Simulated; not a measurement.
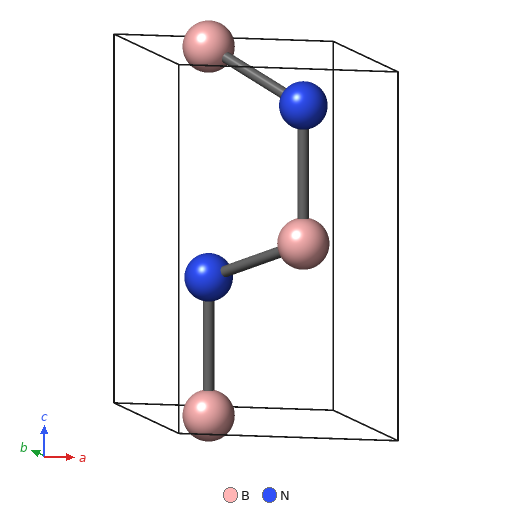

System: BN, space group P6_3mc (No. 186) (cell built by us, not taken from a database). The picture shows the conventional cell.

Input of the run:
```
crystal:
  lattice:
    - [2.5410075682, 0.0, 0.0]
    - [-1.2705037841, 2.2005771053, 0.0]
    - [0.0, 0.0, 4.2033069322]
  atoms:
    - { symbol: B, position: [0.3333333333, 0.6666666667, 0.0002668109] }
    - { symbol: B, position: [0.6666666667, 0.3333333333, 0.5002668109] }
    - { symbol: "N", position: [0.3333333333, 0.6666666667, 0.3747331891] }
    - { symbol: "N", position: [0.6666666667, 0.3333333333, 0.8747331891] }
kpoints:
  mp_grid: { grid: [9, 9, 6] }
hamiltonian:
  xc: pbesol
scf:
  occupations: { method: fixed }
phonons:
  method: dfpt
  dielectric: true
  qpoints: [[0, 0, 0]]
  rigid_motions: translations
```

Command:
```bash
dft run input.yaml --threads 4 --pin off --max-ram 7372MiB --backend cpu --events-out ev --progress --plain --runs-dir out
```

How it was computed, with an electronic-structure code: perturbation theory at the zone centre of a relaxed insulator, optical modes (intensities summed over a level), dielectric tensors and Born charges, a negative frequency is imaginary, spin-unpolarised plane waves. Level: PBEsol.

```json
{"setting": "periodic directions", "value": "3"}
{"setting": "potentials", "value": "PAW"}
{"setting": "wave cutoff", "value": "420 eV"}
{"setting": "k mesh", "value": "9×9×6"}
```

Describe the result: the infrared spectrum of the zone-centre phonons.

The strongest infrared line is at 1059.6 cm⁻¹, followed by 1026.7 (56 % of it).

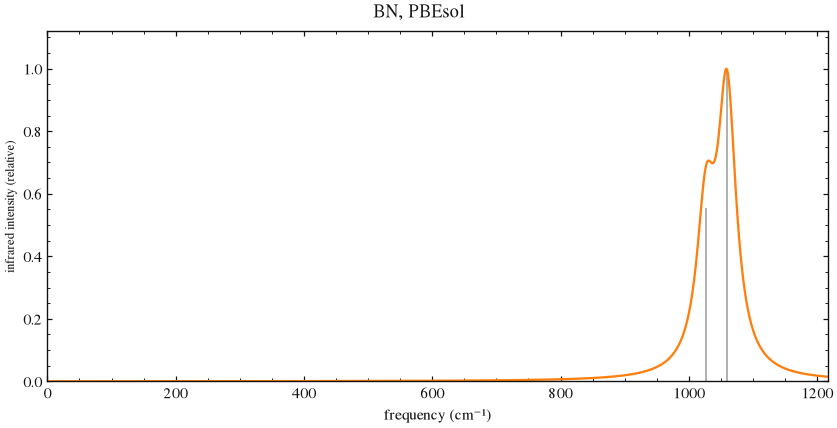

Lines are broadened by Lorentzians of 35 cm⁻¹ full width; the spectrum is scaled to its strongest line. These are zero-field (TO) frequencies; inactive modes don't show.

Timing: the PBEsol phonon run behind this took 16 s (wall time) on 4 threads of AMD EPYC 7R43 (Zen 3), with a peak memory of 0.53 GiB. The host was shared, and the program was a development build.
